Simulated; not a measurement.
SiO2 (space group P4_2/mnm, No. 136). Coordinates: coordinates from a relaxation with DFT PBE, scalar-relativistic, plane waves, PAW.

```
Si O
1.0
     4.23593    0.00000    0.00000
     0.00000    4.23593    0.00000
     0.00000    0.00000    2.69059
Si O
2 4
Direct
  0.00000 0.00000 0.50000
  0.50000 0.50000 0.00000
  0.30696 0.30696 0.50000
  0.19304 0.80696 0.00000
  0.69304 0.69304 0.50000
  0.80696 0.19304 0.00000
```

Describe how the polyhedra about Si are linked (bonds: O–Si below 2.1 Å).

Si: SiO6 octahedron, sharing corners with eight neighbours and edges with two neighbours.

They form a three-dimensional framework of corner- and edge-sharing octahedra.

Centre to centre across a shared corner: 3.28 Å; across a shared edge: 2.69 Å.

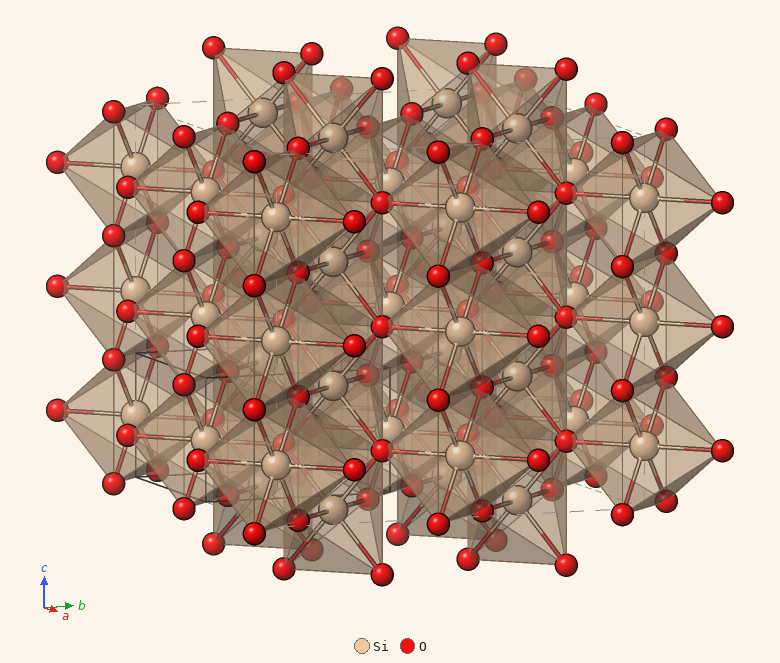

Polyhedra are drawn about Si (bonds: O–Si below 2.1 Å); other atoms are plain spheres.

Time and hardware: the PBE cell relaxation behind this (6 atoms in its input) needed 11 s (wall time) on one thread of Intel Xeon Platinum 8375C (Ice Lake), with a peak memory of 0.38 GiB. The host was shared with other jobs. The program was a development build.
